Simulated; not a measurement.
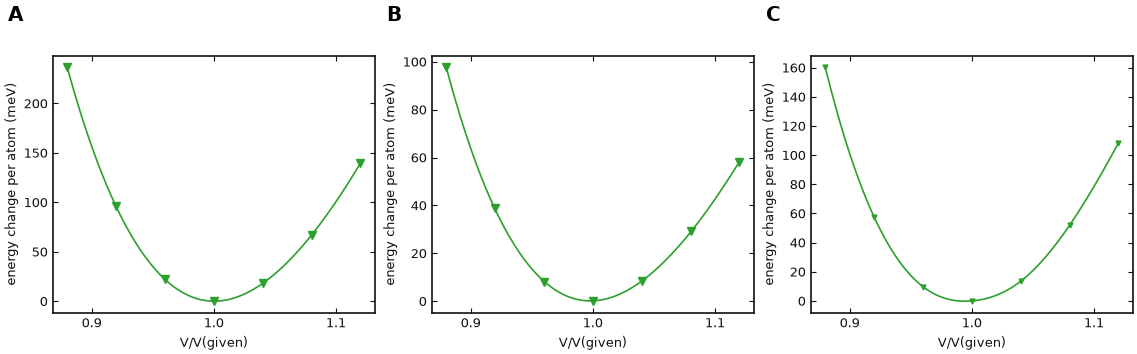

Each panel shows the energy change per atom against V/V(given) for one of these solids: Nb, Fd-3m (No. 227), 25.1 Å³/atom; Pt, P6/mmm (No. 191), 15.7 Å³/atom; Rh, P6/mmm (No. 191), 14.4 Å³/atom.

Computed with an electronic-structure code: plane-wave DFT, scalar-relativistic PAW made under PBE with cores redone for the functional, no dispersion; the given relaxed cell is scaled uniformly, energy at zero smearing counts from the unscaled cell, pressure at the given Fermi-Dirac smearing is positive in compression. Level: r2SCAN, spin-polarised.

Which panel belongs to which solid?

Answer. A is Pt (energy change per atom from 0 meV to 237 meV, V0 15.68 Å³/atom, B0 254 GPa); B is Nb (energy change per atom from 0.00 meV to 97.61 meV, V0 25.02 Å³/atom, B0 66 GPa); C is Rh (energy change per atom from 0 meV to 160 meV).

For Nb, limits of the calculation: search for a lower magnetic state is off.

For Pt, limits of the calculation: search for a lower magnetic state is off.

For Rh, limits of the calculation: search for a lower magnetic state is off.

Time and hardware: 21 timed runs behind this (r2SCAN equation of state; inputs of 2 to 3 atoms) took 9.6 to 46 s of wall time each (median 19 s), on 2 threads of various Arm Neoverse and Intel Xeon processors. The hosts were shared, so the times are rough. The program was a development build.
